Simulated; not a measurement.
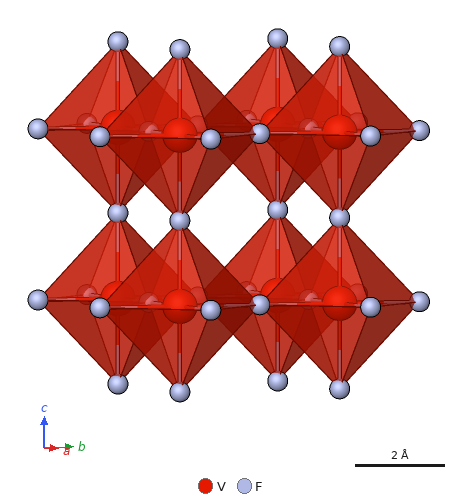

Reference structure: a crystal of VF3 (built on the ReO3 type). The picture is a polyhedral view of the cell of the calculation, seen from a free direction.

Method: DFT PBE, scalar-relativistic, plane waves, PAW. Settings: plane-wave cutoff 420 eV; k-point mesh 8 × 8 × 8; occupations gaussian; smearing width 0.05 eV; collinear spin.

Change: The cell is strained by +1.5 % along [0 1 1], −1.5 % along [0 1 −1], none along the third axis (volume 0.0 %), the atoms keeping their fractional coordinates. No relaxation follows.

Question: What does the calculation give for the changed structure?

Answer: The space group (tolerance 0.01 Å) goes from Pm-3m (No. 221) to Cmmm (No. 65). The energy changes by less than 1 meV per atom. The pressure goes from 0.0 to 0.0 GPa. The principal stresses (compression positive) are 0.7 GPa along [0 1 −1], −0.7 GPa along [0 1 1], none along the third axis. All forces vanish by symmetry. The absolute magnetisation stays at 2.05 μB per cell.

The changed structure in the same view:

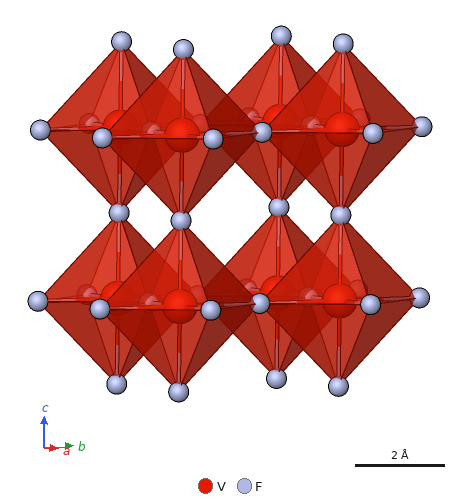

Cost: of two timed runs behind this (PBE single point; inputs of 4 atoms), the shorter needed 4.4 s of wall time and the longer 11 s, on 2 threads of Arm Neoverse V2. Launch command: `dft run input.yaml --threads 2 --pin off --max-ram 2662MiB --backend cpu --events-out ev --progress --plain --runs-dir out`. The hosts were shared, and the program was a development build.
